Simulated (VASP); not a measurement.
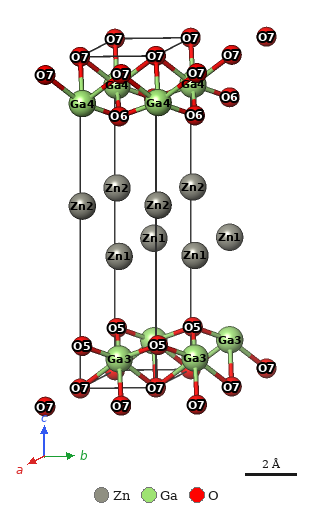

Solid Zn2Ga2O3 (a generated structure, set up in P-3m1), before the relaxation. The picture is a ball-and-stick view of the cell of the calculation, repeated 2 × 2 × 1 with one cell outlined, seen slightly off an axis.

The run lets cell and atoms move.

Method: Kohn-Sham DFT of a periodic cell, PBE, VASP PAW PBE potentials, recommended in VASP.

Input
```
ALGO = Normal ; EDIFF = 1E-7
EDIFFG = -0.005 ; ENCUT = 520
GGA = PE ; IBRION = 2
ISIF = 3 ; ISMEAR = 0
KPAR = 4 ; LASPH = T
LCHARG = F ; LREAL = F
LWAVE = F ; NELM = 120
NSW = 60 ; POTIM = 0.3
PREC = Accurate ; SIGMA = 0.1
```

Launched with:
```bash
cat potpaw_PBE.64/Zn/POTCAR potpaw_PBE.64/Ga_d/POTCAR potpaw_PBE.64/O/POTCAR > POTCAR
mpirun -np 4 vasp_std > vasp.out
```

The structure:
```
CELL_PARAMETERS angstrom
2.98003 0.00000 0.00000
-1.49002 2.58079 0.00000
0.00000 0.00000 13.52108
ATOMIC_POSITIONS crystal
Zn 0.33333 0.66667 0.41452
Zn 0.66667 0.33333 0.58548
Ga 0.33333 0.66667 0.10531
Ga 0.66667 0.33333 0.89469
O 0.66667 0.33333 0.16342
O 0.33333 0.66667 0.83658
O 0.00000 0.00000 0.00000
```

Question: Predict the outcome.

Answer: The energy falls by 1.7 meV per cell of the calculation in 23 geometry steps. Largest force component: 0.0082 eV/Å at the start, 0.0048 eV/Å at the end. Pressure: 0.16 GPa at the start and 0.01 GPa at the end. The largest moves relative to the cell, 0.043 Å, are those of O5 and O6. O6 goes along +c. By element the largest moves are O 0.043 Å, Ga 0.026 Å, Zn 0.016 Å. The volume changes by +1.9 %, with a = b unchanged at 2.980 Å, c 13.521 → 13.776 Å (+1.9 %). The space group stays P-3m1 (No. 164).

The end point in the same view:

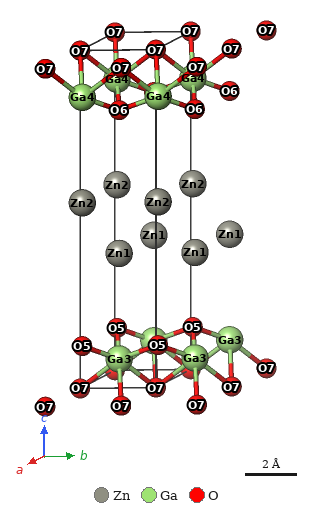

Limits of the set-up: without a dispersion correction the spacing of layers or molecules that only dispersion holds together is unreliable.

Cost: the PBE cell relaxation behind this (7 atoms in its input) needed 20 min of wall time on 4 MPI ranks of Intel Xeon Platinum 8559C (Emerald Rapids). The host was shared with other jobs, which can slow a run.
